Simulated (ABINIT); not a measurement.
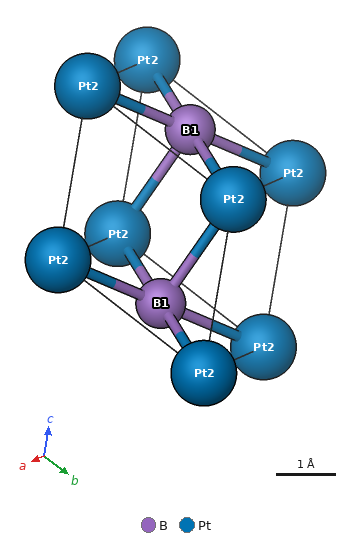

Figure 1. The structure (ball-and-stick view of the cell of the calculation, seen slightly off an axis; atoms are numbered from 1 in the order of the input). An atom can appear more than once, as a periodic image.

PtB: positron calculation (part 1 of 2)

System: PtB (I4/mmm, 2 atoms in the cell).
Method: Kohn-Sham DFT of a periodic cell, PBEsol, JTH PAW PBE v2.0, no spin polarisation (ABINIT 10.8.3).

The structure was made by swapping elements on the sites of another compound; it need not be a known phase.

Log:
```
.Version 10.8.3 of ABINIT
 DATASET    1 : space group I4/m m m (#139); Bravais tI (body-center tetrag.)
================================================================================
 Values of the parameters that define the memory need for DATASET  1.
     intxc =       0    ionmov =       0      iscf =      17    lmnmax =      18
     lnmax =       6     mgfft =      20  mpssoang =       3    mqgrid =    3001
     natom =       2  nloc_mem =       2    nspden =       1   nspinor =       1
    nsppol =       1      nsym =      16    n1xccc =       1    ntypat =       2
    occopt =       3   xclevel =       2
       mpw =         322          nfft =        8000          nkpt =          59
 PAW method is used; the additional fine FFT grid is defined by:
   mgfftf=        30    nfftf =     27000
================================================================================
================================================================================

 DATASET    2 : space group I4/m m m (#139); Bravais tI (body-center tetrag.)
================================================================================
 Values of the parameters that define the memory need for DATASET  2.
     intxc =       0    ionmov =       0      iscf =      17    lmnmax =      18
     lnmax =       6     mgfft =      20  mpssoang =       3    mqgrid =    3001
     natom =       2  nloc_mem =       2    nspden =       1   nspinor =       1
    nsppol =       1      nsym =      16    n1xccc =       1    ntypat =       2
    occopt =       2   xclevel =       2
       mpw =         166          nfft =        8000          nkpt =           1
 PAW method is used; the additional fine FFT grid is defined by:
   mgfftf=        30    nfftf =     27000
================================================================================
================================================================================

--------------------------------------------------------------------------------
------------- Echo of variables that govern the present computation ------------
--------------------------------------------------------------------------------
 -outvars: echo values of preprocessed input variables --------
            acell      1.0000000000E+00  1.0000000000E+00  1.0000000000E+00 Bohr
              amu      1.08110000E+01  1.95080000E+02
             ecut      1.20000000E+01 Hartree
           getden1          0
           getden2          1
                       outvar_i_n : Printing only first  50 k-points.
              ixc     -116133
           jdtset        1    2
                       outvar_i_n : Printing only first  50 k-points.
           kptopt1          1
           kptopt2          0
         kptrlatt        8    0    0      0    8    0      0    0    8
          kptrlen1     4.84301634E+01
          kptrlen2     3.00000000E+01
            natom           2
            nband1         11
            nband2          1
           ndtset           2
            ngfft          20      20      20
          ngfftdg          30      30      30
             nkpt1         59
             nkpt2          1
            nline1          4
            nline2         10
           nnsclo1          0
           nnsclo2          2
            nstep          80
             nsym          16
           ntypat           2
                       prtocc : prtvol=0, do not print more k-points.
           occopt1          3
           occopt2          2
        optforces1          2
        optforces2          0
        optstress1          1
        optstress2          0
        pawecutdg      3.00000000E+01 Hartree
         positron1          0
         positron2          1
           prtden1          1
           prtden2          0
        prtebands           0
           prteig           0
            prtwf           0
            rprim     -3.0449526508E+00  3.0449526508E+00  4.2549574606E+00
                       3.0449526508E+00 -3.0449526508E+00  4.2549574606E+00
                       3.0449526508E+00  3.0449526508E+00 -4.2549574606E+00
           shiftk1     0.00000000E+00  0.00000000E+00  0.00000000E+00
           shiftk2     5.00000000E-01  5.00000000E-01  5.00000000E-01
          spgroup         139
           toldfe1     0.00000000E+00 Hartree
           toldfe2     1.00000000E-07 Hartree
           tolvrs1     1.00000000E-10
           tolvrs2     0.00000000E+00
           tsmear1     9.99581563E-04 Hartree
           tsmear2     1.00000000E-02 Hartree
            typat      1  2
           useylm           1
                       outvars : Printing only first  50 k-points.
           xangst      1.8403363523E-17  1.8403363523E-17  2.2516265200E+00
                       0.0000000000E+00  0.0000000000E+00  0.0000000000E+00
            xcart      3.4777316854E-17  3.4777316854E-17  4.2549574606E+00
                       0.0000000000E+00  0.0000000000E+00  0.0000000000E+00
             xred      5.0000000000E-01  5.0000000000E-01  1.1421299719E-17
                       0.0000000000E+00  0.0000000000E+00  0.0000000000E+00
            znucl        5.00000   78.00000

================================================================================

 chkinp: Checking input parameters for consistency, jdtset=   1.

 chkinp: Checking input parameters for consistency, jdtset=   2.

================================================================================
== DATASET  1 ==================================================================

--- !DatasetInfo
iteration_state: {dtset: 1, }
dimensions: {natom: 2, nkpt: 59, mband: 11, nsppol: 1, nspinor: 1, nspden: 1, mpw: 322, }
cutoff_energies: {ecut:  12.0, pawecutdg:  30.0, }
electrons: {nelect:   1.30000000E+01, charge:   0.00000000E+00, occopt:   3.00000000E+00, tsmear:   9.99581563E-04, }
meta: {optdriver: 0, ionmov: 0, optcell: 0, iscf: 17, paral_kgb: 0, }
...

 Real(R)+Recip(G) space primitive vectors, cartesian coordinates (Bohr,Bohr^-1):
 R(1)= -3.0449527  3.0449527  4.2549575  G(1)=  0.0000000  0.1642062  0.1175100
 R(2)=  3.0449527 -3.0449527  4.2549575  G(2)=  0.1642062  0.0000000  0.1175100
 R(3)=  3.0449527  3.0449527 -4.2549575  G(3)=  0.1642062  0.1642062  0.0000000
 Unit cell volume ucvol=  1.5780338E+02 bohr^3
 Angles (23,13,12)=  1.19604701E+02  1.19604701E+02  9.06860534E+01 degrees

 Coarse grid specifications (used for wave-functions):

 getcut: wavevector=  0.0000  0.0000  0.0000  ngfft=  20  20  20
         ecut(hartree)=     12.000   => boxcut(ratio)=   2.11875

 Fine grid specifications (used for densities):

 getcut: wavevector=  0.0000  0.0000  0.0000  ngfft=  30  30  30
         ecut(hartree)=     30.000   => boxcut(ratio)=   2.01223

--- Pseudopotential description ------------------------------------------------
- pspini: atom type   1  psp file is ./B.GGA_PBE-JTH.xml
 Pseudopotential format is: paw10
 basis_size (lnmax)=  4 (lmn_size=  8), orbitals=   0   0   1   1
 Spheres core radius: rc_sph= 1.70616958
 Shapefunction is SIN type: shapef(r)=[sin(pi*r/rshp)/(pi*r/rshp)]**2
 Radius for shape functions =  1.40269776
 Compensation charge density is not taken into account in XC energy/potential

- pspini: atom type   2  psp file is ./Pt.GGA_PBE-JTH.xml
 Pseudopotential format is: paw10
 basis_size (lnmax)=  6 (lmn_size= 18), orbitals=   0   0   1   1   2   2
 Spheres core radius: rc_sph= 2.51621648
 Shapefunction is SIN type: shapef(r)=[sin(pi*r/rshp)/(pi*r/rshp)]**2
 Radius for shape functions =  2.25451594
 Compensation charge density is not taken into account in XC energy/potential

   4.69142004E+02                                ecore*ucvol(ha*bohr**3)
--------------------------------------------------------------------------------

================================================================================

--- !BeginCycle
iteration_state: {dtset: 1, }
solver: {iscf: 17, nstep: 80, nline: 4, wfoptalg: 10, }
tolerances: {tolvrs: 1.00E-10, }
...

     iter   Etot(hartree)      deltaE(h)  residm     nres2
 ETOT  1  -29.842642617368    -2.984E+01 2.053E-01 1.223E+01
 ETOT  2  -29.991825381058    -1.492E-01 3.255E-02 1.246E+01
 ETOT  3  -29.895360877806     9.646E-02 7.823E-03 5.929E-01
 ETOT  4  -29.899090612723    -3.730E-03 2.968E-03 5.283E-02
 ETOT  5  -29.900063522721    -9.729E-04 2.985E-03 7.100E-02
 ETOT  6  -29.900004370498     5.915E-05 1.792E-03 1.402E-02
 ETOT  7  -29.899923741880     8.063E-05 1.511E-03 2.127E-04
 ETOT  8  -29.899962623176    -3.888E-05 1.234E-03 8.361E-03
 ETOT  9  -29.899941628938     2.099E-05 6.471E-04 7.856E-04
 ETOT 10  -29.899942170929    -5.420E-07 5.871E-04 6.518E-04
 ETOT 11  -29.899942331796    -1.609E-07 2.439E-04 7.024E-04
 ETOT 12  -29.899941086065     1.246E-06 2.271E-04 2.907E-04
 ETOT 13  -29.899940415212     6.709E-07 8.204E-05 7.328E-05
 ETOT 14  -29.899940502265    -8.705E-08 7.824E-05 6.175E-05
 ETOT 15  -29.899940389484     1.128E-07 2.722E-05 2.271E-05
 ETOT 16  -29.899940399688    -1.020E-08 2.752E-05 2.279E-05
 ETOT 17  -29.899940422604    -2.292E-08 1.615E-05 3.102E-05
 ETOT 18  -29.899940357616     6.499E-08 2.425E-05 3.462E-06
 ETOT 19  -29.899940352997     4.619E-09 1.395E-05 1.933E-06
 ETOT 20  -29.899940344209     8.788E-09 2.099E-05 5.121E-07
 ETOT 21  -29.899940337477     6.733E-09 1.195E-05 9.422E-08
 ETOT 22  -29.899940340795    -3.318E-09 1.805E-05 2.163E-08
 ETOT 23  -29.899940340052     7.427E-10 1.019E-05 1.083E-09
 ETOT 24  -29.899940339892     1.594E-10 1.544E-05 3.131E-10
 ETOT 25  -29.899940339945    -5.310E-11 8.651E-06 3.199E-10
 ETOT 26  -29.899940340057    -1.118E-10 1.316E-05 3.141E-12

 At SCF step   26       nres2   =  3.14E-12 < tolvrs=  1.00E-10 =>converged.

 Cartesian components of stress tensor (hartree/bohr^3)
  sigma(1 1)=  3.74691477E-04  sigma(3 2)=  0.00000000E+00
  sigma(2 2)=  3.74691477E-04  sigma(3 1)=  0.00000000E+00
  sigma(3 3)=  2.82011431E-04  sigma(2 1)=  0.00000000E+00

--- !ResultsGS
iteration_state: {dtset: 1, }
comment   : Summary of ground state results
lattice_vectors:
- [ -3.0449527,   3.0449527,   4.2549575, ]
- [  3.0449527,  -3.0449527,   4.2549575, ]
- [  3.0449527,   3.0449527,  -4.2549575, ]
lattice_lengths: [   6.05377,    6.05377,    6.05377, ]
lattice_angles: [119.605, 119.605,  90.686, ] # degrees, (23, 13, 12)
lattice_volume:   1.5780338E+02
convergence: {deltae: -1.118E-10, res2:  3.141E-12, residm:  1.316E-05, diffor: null, }
etotal    :  -2.98999403E+01
entropy   :   0.00000000E+00
fermie    :   3.16176291E-01
cartesian_stress_tensor: # hartree/bohr^3
- [  3.74691477E-04,   0.00000000E+00,   0.00000000E+00, ]
- [  0.00000000E+00,   3.74691477E-04,   0.00000000E+00, ]
- [  0.00000000E+00,   0.00000000E+00,   2.82011431E-04, ]
pressure_GPa:  -1.0115E+01
xred      :
- [  5.0000E-01,   5.0000E-01,   1.1421E-17,  B]
- [  0.0000E+00,   0.0000E+00,   0.0000E+00, Pt]
cartesian_forces: # hartree/bohr
- [ -0.00000000E+00,  -0.00000000E+00,  -0.00000000E+00, ]
- [ -0.00000000E+00,  -0.00000000E+00,  -0.00000000E+00, ]
force_length_stats: {min:   0.00000000E+00, max:   0.00000000E+00, mean:   0.00000000E+00, }
...

 Integrated electronic density in atomic spheres:
 ------------------------------------------------
 Atom  Sphere_radius  Integrated_density
    1        1.70617          1.59031879
    2        2.51622          8.75017288

================================================================================

 ----iterations are completed or convergence reached----

 Mean square residual over all n,k,spin=   37.065E-09; max=  13.162E-06
 reduced coordinates (array xred) for    2 atoms
       0.500000000000      0.500000000000      0.000000000000
       0.000000000000      0.000000000000      0.000000000000
 rms dE/dt=  0.0000E+00; max dE/dt=  0.0000E+00; dE/dt below (all hartree)
    1       0.000000000000      0.000000000000      0.000000000000
    2       0.000000000000      0.000000000000      0.000000000000

 cartesian coordinates (angstrom) at end:
    1      0.00000000000000     0.00000000000000     2.25162652000000
    2      0.00000000000000     0.00000000000000     0.00000000000000

 cartesian forces (hartree/bohr) at end:
    1     -0.00000000000000    -0.00000000000000    -0.00000000000000
    2     -0.00000000000000    -0.00000000000000    -0.00000000000000
 frms,max,avg= 0.0000000E+00 0.0000000E+00   0.000E+00  0.000E+00  0.000E+00 h/b
```

Cost: the ABINIT run behind this (2 atoms in its input) took 16 s on one thread of Arm Neoverse V1. Launch command: `abinit run.abi > log 2>&1`. The host was shared with other jobs.
